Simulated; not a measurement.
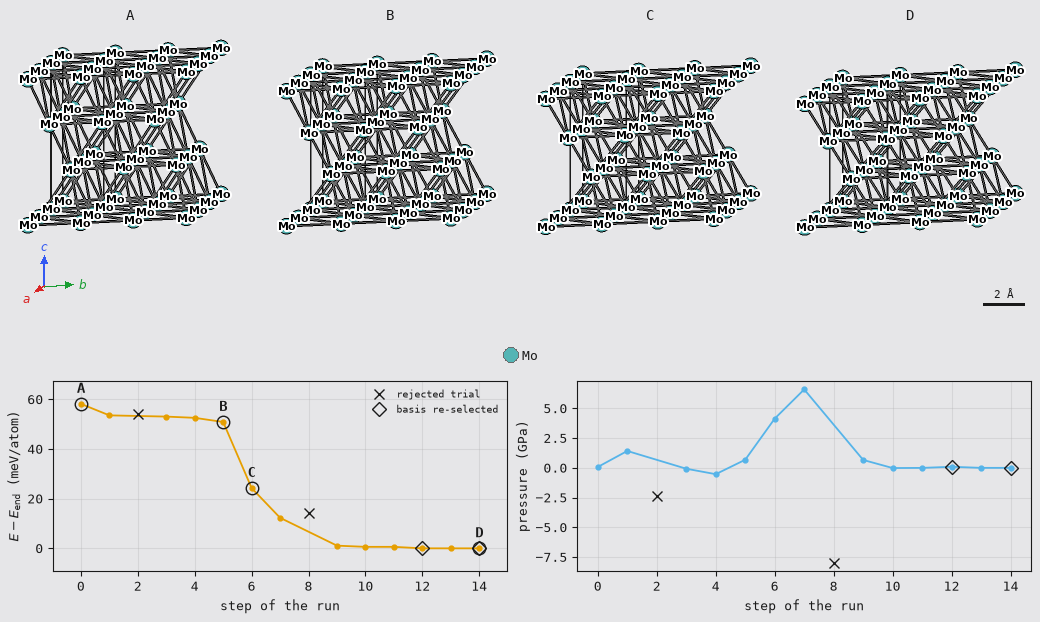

Frames of a relaxation of solid Mo (a generated structure, set up in R-3m), marked on the history of the run. A ball-and-stick model of the cell of the calculation, repeated 3 × 3 × 1 with one cell outlined, seen slightly off an axis.

Case: stacking ABC.

Method: DFT PBEsol, scalar-relativistic, plane waves, PAW.

Input file:
```yaml
crystal:
  lattice:
    - [2.7299939019, 0.0, 0.0]
    - [-1.364996951, 2.3642440712, 0.0]
    - [0.0, 0.0, 7.2591514442]
  atoms:
    - { symbol: Mo, position: [0.0, 0.0, 0.0] }
    - { symbol: Mo, position: [0.3333333333, 0.6666666667, 0.3333333333] }
    - { symbol: Mo, position: [0.6666666667, 0.3333333333, 0.6666666667] }
basis:
  ecutwfc: 420
kpoints:
  mp_grid: { grid: [18, 18, 7] }
hamiltonian:
  xc: pbesol
scf:
  occupations: { method: gaussian, width: 0.1 }
output:
  forces: true
  stress: true
  eigenvalues: true
  populations: true
relax:
  adjacent_minimum: "off"
  f_tol: 0.01
  max_steps: 45
  cell: { stress_tol: 0.05 }
```

Run as
```bash
dft run input.yaml --threads 1 --pin off --max-ram 2560MiB --backend cpu --events-out ev --progress --plain --runs-dir out
```

Question: What happens along the run?

Answer: Over 10 accepted moves (14 points after the start) the energy falls by 58.2 meV per atom. All forces vanish by symmetry, so only the cell relaxes. Pressure: 0.08 GPa at the start and 0.00 GPa at the end. The line search rejected the trial steps at points 2, 8 of the run, counted from 0. At 2 points the geometry stayed and the basis and grid were re-selected for the new cell (energy shift of 0.6 meV per atom at most each time). The atoms keep their places relative to the cell (all moves are under 0.005 Å). The volume changes by +0.7 %, with a = b 2.730 → 2.977 Å (+9.1 %), c 7.259 → 6.143 Å (−15.4 %). Near-neighbour distances that change, for instance: Mo1–Mo1 2.730 → 2.977 Å, Mo1–Mo2 2.888 → 2.673 Å. The space group stays R-3m (No. 166). Cost: 2.9 min on 1 thread of AMD EPYC 7R13 Processor (Zen 3), with other jobs on the host, peak memory 0.52 GiB. Energy changes below include the shifts from bases selected anew. From step 0 to 5: volume −0.7 %, energy −7.3 meV per atom. From step 5 to 6: volume −0.6 %, energy −26.6 meV per atom. From step 6 to 14: volume +2.0 %, energy −24.3 meV per atom.

| step | E − E(0), meV/atom | pressure, GPa | volume, Å³/atom | note |
| --- | --- | --- | --- | --- |
| 0 | 0.00 | 0.08 | 15.618 |  |
| 1 | -4.63 | 1.42 | 15.484 |  |
| 2 | -4.01 | -2.40 | 15.711 | rejected |
| 3 | -5.13 | -0.07 | 15.568 |  |
| 4 | -5.62 | -0.53 | 15.577 |  |
| 5 | -7.30 | 0.68 | 15.510 |  |
| 6 | -33.91 | 4.14 | 15.411 |  |
| 7 | -45.88 | 6.60 | 15.370 |  |
| 8 | -43.95 | -7.98 | 16.237 | rejected |
| 9 | -57.10 | 0.67 | 15.684 |  |
| 10 | -57.58 | -0.01 | 15.713 |  |
| 11 | -57.58 | 0.00 | 15.713 |  |
| 12 | -58.18 | 0.09 | 15.713 | same geometry, new basis |
| 13 | -58.18 | 0.00 | 15.720 |  |
| 14 | -58.19 | 0.00 | 15.720 | same geometry, new basis |
